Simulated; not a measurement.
LaCo₂B₂: several calculations on one system

Part 1: Relaxation

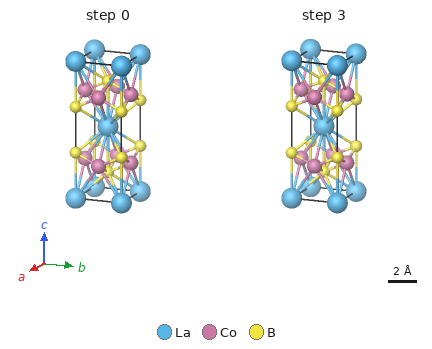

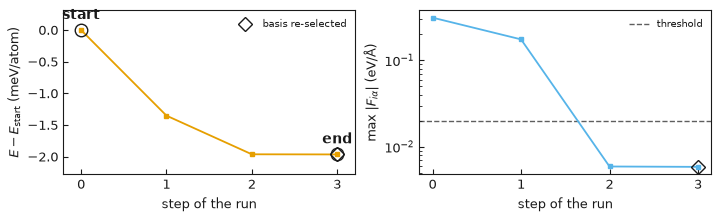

First and last geometry of a relaxation of solid LaCo2B2 (built on the ThCr2Si2 type), with the history of the run. The picture is a ball-and-stick view of the conventional cell (2 times the calculation's cell), seen slightly off an axis. Lengths and directions refer to the drawn axes.

These are results of DFT r2SCAN, scalar-relativistic, plane waves, PAW, not measurements. Settings: plane-wave cutoff 500 eV; k-point mesh 12 × 12 × 12; occupations gaussian; smearing width 0.05 eV; collinear spin; cell relaxed at fixed volume; force threshold 0.02 eV/Å; at most 40 steps.

Question: Read the history and describe the run.

Answer: It converged. After 2 accepted moves (3 points after the start) the energy has fallen by 2.0 meV per atom. The largest force component goes from 0.31 to 0.0059 eV/Å. The pressure goes from −2.08 to −0.89 GPa. At 1 point the geometry stayed and the basis and grid were re-selected for the new cell (energy shift of less than 0.05 meV per atom at most each time). The largest moves relative to the cell, 0.029 Å, are those of B atoms. Co and La stay in place. The drawn cell changes at constant volume: a = b 3.594 → 3.586 Å (−0.2 %), c 10.273 → 10.322 Å (+0.5 %). Near-neighbour distances that change, for instance: B–La 3.066 → 3.082 Å, B–Co 1.989 → 1.975 Å, B–La 3.421 → 3.409 Å, La–La 3.594 → 3.586 Å. The space group stays I4/mmm (No. 139). The program noted that the starting moments weren't kept. The run took 89 s on 4 threads of Intel(R) Xeon(R) Platinum 8488C (Sapphire Rapids) (shared host), peak memory 1.1 GiB.

Part 2: Relaxation

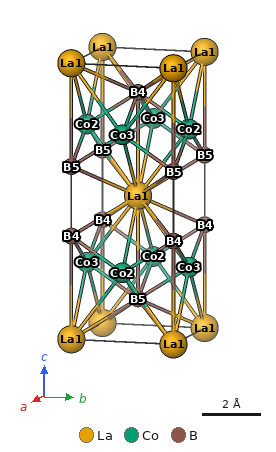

Solid LaCo2B2 (built on the ThCr2Si2 type) (coarse preliminary run), before the relaxation. A ball-and-stick model of the conventional cell (2 times the calculation's cell), seen slightly off an axis. Lengths and directions refer to the drawn axes.

Computed with DFT PBE, scalar-relativistic, plane waves, PAW.

Input file:
```yaml
crystal:
  lattice:
    - [-1.8617836525, 1.8617836525, 4.8756611495]
    - [1.8617836525, -1.8617836525, 4.8756611495]
    - [1.8617836525, 1.8617836525, -4.8756611495]
  atoms:
    - { symbol: La, position: [0.0, 0.0, 0.0] }
    - { symbol: Co, position: [0.75, 0.25, 0.5], spin: 1.5 }
    - { symbol: Co, position: [0.25, 0.75, 0.5], spin: 1.5 }
    - { symbol: B, position: [0.374, 0.374, 0.0] }
    - { symbol: B, position: [0.626, 0.626, 0.0] }
basis:
  ecutwfc: 420
  ecutrho_ratio: 4
kpoints:
  mp_grid: { grid: [8, 8, 8] }
hamiltonian:
  xc: pbe
scf:
  occupations: { method: gaussian, width: 0.05 }
output:
  forces: true
  stress: true
  eigenvalues: true
  populations: true
magnetization:
  spin_polarized: true
relax:
  f_tol: 0.03
  max_steps: 60
  cell: { stress_tol: 0.3 }
```

Launched with:
```bash
dft run input.yaml --threads 4 --pin off --max-ram 8192MiB --backend cpu --events-out ev --progress --plain --runs-dir out
```

What does the optimiser find from here?

The largest moves relative to the cell, 0.42 Å, are those of B4 and B5. B5 goes along +c. La and Co stay in place. The drawn cell changes as follows: a = b 3.724 → 3.594 Å (−3.5 %), c 9.751 → 10.273 Å (+5.3 %); the volume changes by −1.8 %. Near-neighbour distances that change, for instance: Co2–B4 2.220 → 1.989 Å, La1–B4 3.647 → 3.421 Å, La1–B4 (another image) 2.906 → 3.066 Å, La1–La1 3.724 → 3.594 Å. The space group stays I4/mmm (No. 139). After 6 accepted moves (7 points after the start) the energy has fallen by 269 meV per atom. Largest force component: 2.2 eV/Å at the start, 0.0025 eV/Å at the end. The pressure goes from −12.52 to 0.09 GPa. The SCF was repeated once at an unchanged geometry on a basis and grid sized afresh for the cell, which shifted the energy by 0.3 meV per atom at most. The program noted that the starting moments weren't kept.

Final geometry:

```
La Co B
1.0
    -1.79724    1.79724    5.13640
     1.79724   -1.79724    5.13640
     1.79724    1.79724   -5.13640
La Co B
1 2 2
Direct
  0.00000 0.00000 0.00000
  0.75000 0.25000 0.50000
  0.25000 0.75000 0.50000
  0.33300 0.33300 0.00000
  0.66700 0.66700 0.00000
```

The end point in the same view:

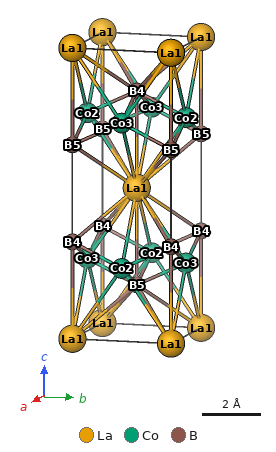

Part 3: A change

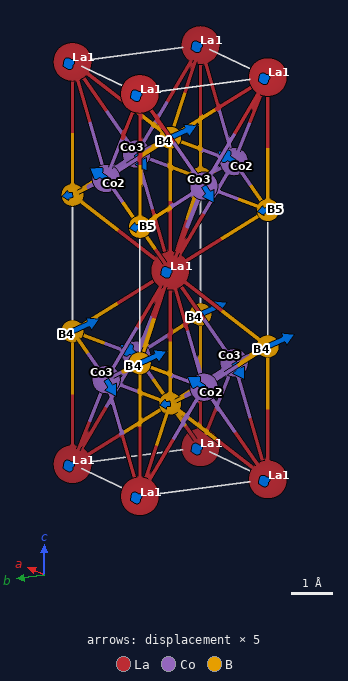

A crystal of LaCo$_{2}$B$_{2}$ (built on the ThCr2Si2 type). The blue arrows show how the atoms are displaced (without the part that the change of the cell carries along), magnified 5 times. Besides, the cell is strained by +1.6 % along [1 −2 1], +1.1 % along [1 −3 −1], +0.5 % along [2 1 0] (volume +3.2 %). Style: ball-and-stick. Shown: the conventional cell (2 times the calculation's cell), from a free direction. Lengths and directions refer to the drawn axes.

These are results of DFT r2SCAN, scalar-relativistic, plane waves, PAW, not measurements. Settings: plane-wave cutoff 500 eV; k-point mesh 12 × 12 × 12; occupations gaussian; smearing width 0.05 eV; collinear spin.

**Describe the displacements and the computed response.**

Atoms are displaced by up to 0.15 Å (root mean square over those that move 0.11 Å) relative to the cell: B4 0.15 Å roughly along [−2 −3 1], Co2 0.12 Å roughly along [0 3 1], La1 0.08 Å roughly along [3 1 −1]. No relaxation follows. Among the bonded contacts that change: B–Co 1.973 → 1.796 to 2.200 Å, B–La 3.074 → 2.891 to 3.204 Å, Co–La 3.134 → 3.044 to 3.298 Å, B–La 3.402 → 3.423 to 3.551 Å. The space group (tolerance 0.01 Å) goes from I4/mmm (No. 139) to P1 (No. 1). Energy change: +102 meV per atom. The pressure goes from −0.1 to −3.1 GPa. The principal stresses (compression positive) are 3.3 GPa roughly along [1 3 1], −5.5 GPa roughly along a, −7.1 GPa along [1 −2 1]. The largest force is 3.3 eV/Å, on Co2, in a general direction near −b. The forces mostly point back along the displacements (cosine −0.87).
